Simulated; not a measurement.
## Si: geometry relaxation

- system: Si (P6₃/mmc, 2 atoms in the cell)
- method: DFT, PBEsol, plane waves, PAW, Ueff = 20 eV on Si p, no spin polarisation

Some settings of this run were made unusual or wrong on purpose. Figures and captions count atoms from 1; the log counts them from 0 in places.

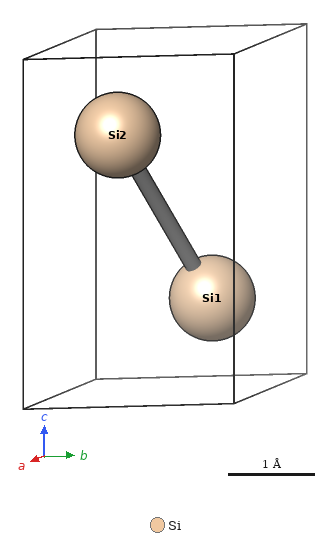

The structure as given in the input (ball-and-stick view of the cell of the calculation, seen slightly off an axis; atoms are numbered from 1 in the order of the input). An atom can appear more than once, as a periodic image. Near neighbours in the periodic cell (some may lie outside the picture): Si has 12 Si at 2.50 to 2.52 Å.

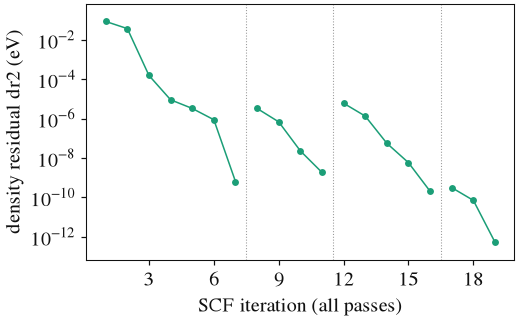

Convergence of the self-consistent field: density residual dr2 against the SCF iteration. The dotted lines part the SCF passes of the relaxation: geometry steps, rejected trials and re-solves on a re-selected basis. The passes take 7, 4, 5 and 3 iterations.

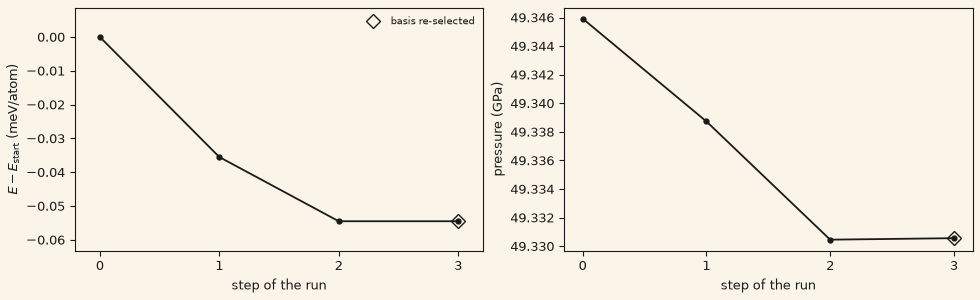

Progress of the relaxation, step by step (the first geometry is step 0 here and step 1 in the log). The atoms keep their places relative to the cell (all moves are under 0.005 Å). The space group stays P6_3/mmc (No. 194). After 2 geometry steps the energy has fallen by 0.1 meV per atom. All forces vanish by symmetry, so only the cell relaxes. Pressure: 49.35 GPa at the start and 49.33 GPa at the end. A last SCF at the same geometry on a re-selected plane-wave basis shifts the energy by next to nothing (0.0 meV per atom). (Atoms are counted from 1 in the order of the input.)

The input that produced these results follows, with the program's output.

Input file
```yaml
crystal:
  lattice:
    - [2.4996326071, 0.0, 0.0]
    - [-1.2498163036, 2.1647453378, 0.0]
    - [0.0, 0.0, 4.1266836276]
  atoms:
    - { symbol: Si, position: [0.3333333333, 0.6666666667, 0.25] }
    - { symbol: Si, position: [0.6666666667, 0.3333333333, 0.75] }
kpoints:
  mp_grid: { grid: [17, 17, 9] }
scf:
  occupations: { method: fermi_dirac, width: 0.08 }
  max_iter: 100
hamiltonian:
  xc: pbesol
  pseudopotentials: { kind: paw }
  hubbard: { sites: [{ species: Si, l: p, u_eff: 20.0 }] }
output:
  forces: true
  stress: true
relax:
  f_tol: 0.005
  max_steps: 30
  cell: { stress_tol: 0.11, fix: [volume] }
```

Run as:
```bash
dft run input.yaml --threads 1 --pin off --max-ram 2048MiB --backend cpu --events-out ev --progress --plain --runs-dir out
```

What the program printed
```
The last accepted step is kept in [file] (removed where the run ends without a failure and the disk answers)
Si: projections on atomic orbitals take those of the free atom [Ne] 3s2 3p2, of charge +0.00 (hamiltonian.pseudopotentials.projection_atoms); the dataset's partial waves leave at most 6.1e-8 of an orbital's norm unspanned inside its sphere
Engine: dft, aarch64-unknown-linux-gnu
Pseudopotentials: kind: paw
Pseudopotential: Si, paw, valence charge 4, recommended cutoff 420 eV (normal), Si.paw
Functional definition: PBEsol
  exchange = pbesol_x
  correlation = pbesol_c
Crystal: 2 atoms, lattice volume = 22.330 Å³
Basis set: ecut = 420 eV, 415 PW (Γ), exchange–correlation on 36×36×60 points (8 copies of the dense FFT grid, shifted against one another)
Bands: 8, of which v1, the nominal top of the filled ones, is band 4 counted from 1 (3 counted from 0)
Symmetry: 24 space group operations
Space group: P63/mmc (ITA 194), of the structure as read, at distance tolerance 2.8e-5 Å
k-points: 165 of 2601
Non-local potential: Si, projectors of the file, l = 0: 2, l = 1: 2, l = 2: 2
PAW form: soft (Blöchl's): semilocal exchange-correlation on the pseudo side does not see the compensation charge
PAW frozen core: Si, regenerated for the run's functional, and the local potential with it (the file was generated under x = pbe(κ = 0.804, μ = 0.2195149727645171), c = pbe(β = 0.06672455060314922))
PAW one-centre angular grid: Si, 110 points (default); XC on 64 Gauss nodes
Initial density: superposition of atomic densities (chi_scale 0.1, normalization cell)
Initial wavefunctions: pseudopotential atomic-orbital guess
Functional: x = pbesol(κ = 0.804, μ = 0.12345679012345678), c = pbesol(β = 0.046)
iter 1 solved again at ethr=1.07e-3 eV; its pass at ethr=3.10e-3 eV (dr2=8.59e-2 eV) is discarded
SCF iter   1: F=—  HF=-1211.867496 eV  |F-HF|=—  |Δ(HF+E_count)|=         —  Δρ=2.19e-2  dr2=8.60e-2  ethr=1.07e-3  ⟨swp⟩=1.0  Hψ=13159  notcnv=0
preconditioner: auto → none  [metal: Δε(μ)=0.068 eV  Ē_g=11.712 eV  σ=0.080 eV  W_gap=0.21  n_scr=2 (ndim 8)  ℏωp=22.2 eV  f_vac=0.000  D(μ)=0.63/eV (n_scr^D=2)  sad-step TF]
SCF iter   2: F=—  HF=-1212.199440 eV  |F-HF|=—  |Δ(HF+E_count)|=   3.32e-1  Δρ=1.45e-2  dr2=3.73e-2  ethr=1.07e-3  ⟨swp⟩=2.8  Hψ=2574  notcnv=0
SCF iter   3: F=—  HF=-1212.402739 eV  |F-HF|=—  |Δ(HF+E_count)|=   2.03e-1  Δρ=1.04e-3  dr2=1.56e-4  ethr=4.67e-4  ⟨swp⟩=2.8  Hψ=3441  notcnv=0  defer=14
SCF iter   4: F=—  HF=-1212.402854 eV  |F-HF|=—  |Δ(HF+E_count)|=   1.15e-4  Δρ=2.07e-4  dr2=9.09e-6  ethr=1.95e-6  ⟨swp⟩=2.3  Hψ=2316  notcnv=0  defer=14
SCF iter   5: F=—  HF=-1212.402934 eV  |F-HF|=—  |Δ(HF+E_count)|=   7.99e-5  Δρ=1.25e-4  dr2=3.31e-6  ethr=1.14e-7  ⟨swp⟩=2.2  Hψ=1999  notcnv=0  defer=14
SCF iter   6: F=—  HF=-1212.403084 eV  |F-HF|=—  |Δ(HF+E_count)|=   1.50e-4  Δρ=6.59e-5  dr2=8.84e-7  ethr=4.13e-8  ⟨swp⟩=3.1  Hψ=2576  notcnv=0  defer=14
SCF iter   7: F=-1212.403093 eV  HF=-1212.403093 eV  |F-HF|=5.46e-9  |Δ(HF+E_count)|=   9.06e-6  Δρ=1.81e-6  dr2=6.46e-10  ethr=1.25e-9  ⟨swp⟩=2.8  Hψ=5455  notcnv=0
SCF 1 converged in 7 iterations: F = -1212.403093 eV  dr2 = 6.46e-10
  greatest PAW one-centre occupation: 0.711 electrons in one spin orbital (limit 2), on the Si atom at site 1 (counted from 0), in its partial waves of l = 0
relax step   1: F+E_penalty+E_count = -1212.40309315 eV  Δ(F+E_penalty+E_count) = +0.000e0 eV  max|allowed force component| = 1.573e-16 eV/Å  Δτ_max = 0.0000 Å  P = +49.346 GPa  Ω = 22.330 Å³  fix = [volume]  reactions: volume +49.346 GPa  (7 SCF iters, dr2 threshold 1.00e-7 eV, accepted)
Initial density: handed on by an earlier stage of this run
Initial wavefunctions: those handed on with the density
iter 1 solved again at ethr=3.98e-8 eV; its pass at ethr=3.10e-3 eV (dr2=3.19e-6 eV) is discarded
SCF iter   1: F=—  HF=-1212.403162 eV  |F-HF|=—  |Δ(HF+E_count)|=         —  Δρ=1.24e-4  dr2=3.30e-6  ethr=3.98e-8  ⟨swp⟩=2.2  Hψ=10913  notcnv=0
preconditioner: auto → none  [metal: Δε(μ)=0.067 eV  Ē_g=11.841 eV  σ=0.080 eV  W_gap=0.21  n_scr=2 (ndim 8)  ℏωp=22.2 eV  f_vac=0.000  D(μ)=0.72/eV (n_scr^D=2)]
SCF iter   2: F=—  HF=-1212.403162 eV  |F-HF|=—  |Δ(HF+E_count)|=   2.62e-7  Δρ=5.68e-5  dr2=6.88e-7  ethr=3.98e-8  ⟨swp⟩=1.1  Hψ=1372  notcnv=0
SCF iter   3: F=—  HF=-1212.403163 eV  |F-HF|=—  |Δ(HF+E_count)|=   8.90e-7  Δρ=1.05e-5  dr2=2.32e-8  ethr=2.50e-9  ⟨swp⟩=4.1  Hψ=4016  notcnv=0
SCF iter   4: F=-1212.403164 eV  HF=-1212.403164 eV  |F-HF|=5.14e-8  |Δ(HF+E_count)|=   1.05e-6  Δρ=3.81e-6  dr2=1.87e-9  ethr=2.90e-10  ⟨swp⟩=4.4  Hψ=4131  notcnv=0
SCF 2 converged in 4 iterations: F = -1212.403164 eV  dr2 = 1.87e-9
relax step   2: F+E_penalty+E_count = -1212.40316370 eV  Δ(F+E_penalty+E_count) = -7.055e-5 eV  max|allowed force component| = 1.110e-16 eV/Å  Δτ_max = 0.0000 Å  P = +49.339 GPa  Ω = 22.330 Å³  energy of the carried Pulay correction = +4.144e-7 eV  fix = [volume]  reactions: volume +49.339 GPa  (4 SCF iters, dr2 threshold 2.00e-7 eV, accepted)
Basis set: ecut = 420 eV, 427 PW (Γ), exchange–correlation on 36×36×60 points (8 copies of the dense FFT grid, shifted against one another)
iter 1 solved again at ethr=7.32e-8 eV; its pass at ethr=3.10e-3 eV (dr2=5.86e-6 eV) is discarded
SCF iter   1: F=—  HF=-1212.403196 eV  |F-HF|=—  |Δ(HF+E_count)|=         —  Δρ=1.68e-4  dr2=6.08e-6  ethr=7.32e-8  ⟨swp⟩=2.2  Hψ=10914  notcnv=0
preconditioner: auto → none  [metal: Δε(μ)=0.050 eV  Ē_g=11.840 eV  σ=0.080 eV  W_gap=0.15  n_scr=2 (ndim 8)  ℏωp=22.2 eV  f_vac=0.000  D(μ)=0.71/eV (n_scr^D=2)]
SCF iter   2: F=—  HF=-1212.403196 eV  |F-HF|=—  |Δ(HF+E_count)|=   7.05e-9  Δρ=7.95e-5  dr2=1.35e-6  ethr=7.32e-8  ⟨swp⟩=1.3  Hψ=1454  notcnv=0
SCF iter   3: F=—  HF=-1212.403199 eV  |F-HF|=—  |Δ(HF+E_count)|=   2.52e-6  Δρ=1.64e-5  dr2=5.62e-8  ethr=2.50e-9  ⟨swp⟩=2.7  Hψ=4939  notcnv=0
SCF iter   4: F=—  HF=-1212.403200 eV  |F-HF|=—  |Δ(HF+E_count)|=   1.60e-6  Δρ=6.30e-6  dr2=5.83e-9  ethr=7.03e-10  ⟨swp⟩=4.3  Hψ=4058  notcnv=0
SCF iter   5: F=-1212.403202 eV  HF=-1212.403202 eV  |F-HF|=2.29e-10  |Δ(HF+E_count)|=   1.76e-6  Δρ=1.44e-6  dr2=2.06e-10  ethr=7.28e-11  ⟨swp⟩=4.8  Hψ=4399  notcnv=0
SCF 3 converged in 5 iterations: F = -1212.403202 eV  dr2 = 2.06e-10
relax step   3: F+E_penalty+E_count = -1212.40320200 eV  Δ(F+E_penalty+E_count) = -3.830e-5 eV  max|allowed force component| = 1.573e-16 eV/Å  Δτ_max = 0.0000 Å  P = +49.330 GPa  Ω = 22.330 Å³  energy of the carried Pulay correction = +9.906e-7 eV  fix = [volume]  reactions: volume +49.330 GPa  (5 SCF iters, dr2 threshold 2.00e-7 eV, accepted)
Initial wavefunctions: pseudopotential atomic-orbital guess (no wavefunctions were taken with the density)
iter 1 solved again at ethr=3.24e-9 eV; its pass at ethr=3.10e-3 eV (dr2=2.59e-7 eV) is discarded
SCF iter   1: F=—  HF=-1212.403202 eV  |F-HF|=—  |Δ(HF+E_count)|=         —  Δρ=4.28e-6  dr2=3.16e-10  ethr=3.24e-9  ⟨swp⟩=3.1  Hψ=14877  notcnv=0
preconditioner: auto → none  [metal: Δε(μ)=0.055 eV  Ē_g=11.840 eV  σ=0.080 eV  W_gap=0.17  n_scr=2 (ndim 8)  ℏωp=22.2 eV  f_vac=0.000  D(μ)=0.72/eV (n_scr^D=2)]
SCF iter   2: F=—  HF=-1212.403202 eV  |F-HF|=—  |Δ(HF+E_count)|=   1.01e-8  Δρ=2.13e-6  dr2=7.12e-11  ethr=1.21e-12  ⟨swp⟩=2.7  Hψ=4743  notcnv=0
SCF iter   3: F=-1212.403202 eV  HF=-1212.403202 eV  |F-HF|=5.46e-12  |Δ(HF+E_count)|=  1.43e-11  Δρ=9.13e-8  dr2=5.36e-13  ethr=1.00e-12  ⟨swp⟩=4.0  Hψ=3923  notcnv=0
SCF 4 converged in 3 iterations: F = -1212.403202 eV  dr2 = 5.36e-13
relax step   4: F+E_penalty+E_count = -1212.40320176 eV  Δ(F+E_penalty+E_count) = +2.468e-7 eV  max|allowed force component| = 1.850e-16 eV/Å  Δτ_max = 0.0000 Å  P = +49.331 GPa  Ω = 22.330 Å³  fix = [volume]  reactions: volume +49.331 GPa  stress off target by 1.00e-2 GPa on what of the cell is left free  SCF on the basis re-selected at this cell (its energy is not comparable with the rows above)  (3 SCF iters)
basis re-selected at this cell: Δ(F+E_penalty+E_count) = +2.468e-7 eV, ΔP = +0.000 GPa vs the last step (what re-selecting the basis moved, of the pressure what is left beyond the Pulay correction that the steps carried, after the strain that the cell walked since its last selection, with what the two solves' SCF thresholds leave and, on support functions, any second-order correction that the steps lacked; it is no measure of the basis error at this ecutwfc). This SCF's stress stands 1.00e-2 GPa from its target on what of the cell is left free (relax.cell.stress_tol is 1.10e-1 GPa) and its largest allowed force component is 1.85e-16 eV/Å (relax.f_tol is 5.00e-3 eV/Å): within both
SCF converged after 3 iterations
Free energy (F): -1212.403202 eV
Harris-Foulkes:  -1212.403202 eV  (|F-HF|=5.46e-12)
Internal energy: -1212.388137 eV  (E = F + TS)
E sigma→0 (E₀):  -1212.395669 eV
Entropy (-TS):   -0.015065 eV (-7.533 meV/atom)
Fermi energy:    15.714345 eV
--- Per-component energies (eV) ---
  E_band       = 71.771024
  E_kinetic    = 95.114182
  E_local      = 21.207028  (includes V_loc(G=0)·N_el)
  E_nonlocal   = 53.480302
  E_hartree    = 0.414293
  E_xc         = -116.909414
  E_vxc        = -103.240954  (∫ρ·V_xc dr)
  E_hubbard    = 29.103831  (on-site DFT+U / exact-exchange correction)
  E_vhub       = 8.569284  (the Hubbard potential's part of the band-sum identity)
  E_paw        = -997.142097  (= ΣΔE_a)
  E_vpaw       = -4.187419  (= ΣTr[D̂ρ^β])
  E_aug_tail   = 0.000014  (compensation charges beyond the density's cutoff)
  E_ewald      = -297.719398
  E_core_change = 0.063121  (= ΣΔE_core)
  E_smearing   = -0.015065  (= −TS)
  E_closure    = 0.000000  (closes the sum)
  Σ components = -1212.403202   (vs F -1212.403202, Δ=0.00e0)
--- Forces (eV/Å), atoms counted from 1 ---
  atom   1  Si    -0.00000000     0.00000000    -0.00000000
  atom   2  Si     0.00000000    -0.00000000     0.00000000
  max |Σ_I F_I| component: 3.70e-17 eV/Å
--- Stress (GPa, compression-positive) ---
       49.335561       0.000000       0.000000
        0.000000      49.335561      -0.000000
        0.000000      -0.000000      49.320565
  P = ⅓ Tr σ = 49.3306 GPa (493.306 kbar)
Occupation matrices written to [file]
--- Relaxed structure (3 steps of the walk, 3 accepted, 1 SCFs on fresh bases) ---
  F+E_penalty+E_count = -1212.40320176 eV   max|allowed force component| = 1.850e-16 eV/Å   (the final SCF, on the basis selected at the relaxed cell)
  cell:  # Å, volume = 22.3298 Å³
    - [2.502087172547244, 2.8895797864986135e-11, 8.975278095886477e-34]
    - [-1.2510435862986464, 2.1668710538946434, -4.24088289447539e-34]
    - [1.4817430796385424e-33, 4.7039462845668014e-35, 4.118590986447468]
  atoms:
    - { symbol: Si, position: [0.33333333333333326, 0.6666666666666666, 0.24999999999999994] }
    - { symbol: Si, position: [0.6666666666666665, 0.3333333333333333, 0.7499999999999999] }
```

Trajectory as extended XYZ (Å, eV, eV/Å), 4 frames, from step=1 to step=4
```
2
Lattice="2.4996 0.0000 0.0000 -1.2498 2.1647 0.0000 0.0000 0.0000 4.1267" Properties=species:S:1:pos:R:3:forces:R:3 step=1 energy=-1212.40309 pressure_GPa=49.35
Si    0.0000    1.4432    1.0317    0.0000   0.0000   0.0000
Si    1.2498    0.7216    3.0950    0.0000   0.0000   0.0000
2
Lattice="2.5007 0.0000 0.0000 -1.2503 2.1656 0.0000 0.0000 0.0000 4.1233" Properties=species:S:1:pos:R:3:forces:R:3 step=2 energy=-1212.40316 pressure_GPa=49.34
Si    0.0000    1.4438    1.0308    0.0000   0.0000   0.0000
Si    1.2503    0.7219    3.0925    0.0000   0.0000   0.0000
2
Lattice="2.5021 0.0000 0.0000 -1.2510 2.1669 0.0000 0.0000 0.0000 4.1186" Properties=species:S:1:pos:R:3:forces:R:3 step=3 energy=-1212.40320 pressure_GPa=49.33
Si    0.0000    1.4446    1.0296    0.0000   0.0000   0.0000
Si    1.2510    0.7223    3.0889    0.0000   0.0000   0.0000
2
Lattice="2.5021 0.0000 0.0000 -1.2510 2.1669 0.0000 0.0000 0.0000 4.1186" Properties=species:S:1:pos:R:3:forces:R:3 step=4 energy=-1212.40320 pressure_GPa=49.33
Si    0.0000    1.4446    1.0296    0.0000   0.0000   0.0000
Si    1.2510    0.7223    3.0889    0.0000   0.0000   0.0000
```

Outcome

| quantity | value |
| --- | --- |
| outcome | converged |
| space group (tolerance 0.01 Å) | P6₃/mmc (194) |
| electrons treated | 8 |
| free energy | −1212.4032 eV |
| Fermi energy | 15.714 eV |
| pressure | 49.33 GPa |
| final volume | 22.33 Å³ |
| largest force (length of the vector) at the end | under 0.001 eV/Å |
| final cell | a = 2.502 Å, b = 2.502 Å, c = 4.119 Å, α = 90.00°, β = 90.00°, γ = 120.00° |
| hardware | 1 thread of Arm Neoverse V1, 112 GiB of memory available, shared host |
| wall time | 14 s |
| peak memory | 0.3 GiB |

The input was spoiled on purpose: an enormous or negative U (`hamiltonian.hubbard`). Such a U lies far outside the physical range. The program still converged; that alone doesn't make its numbers results for the intended system.
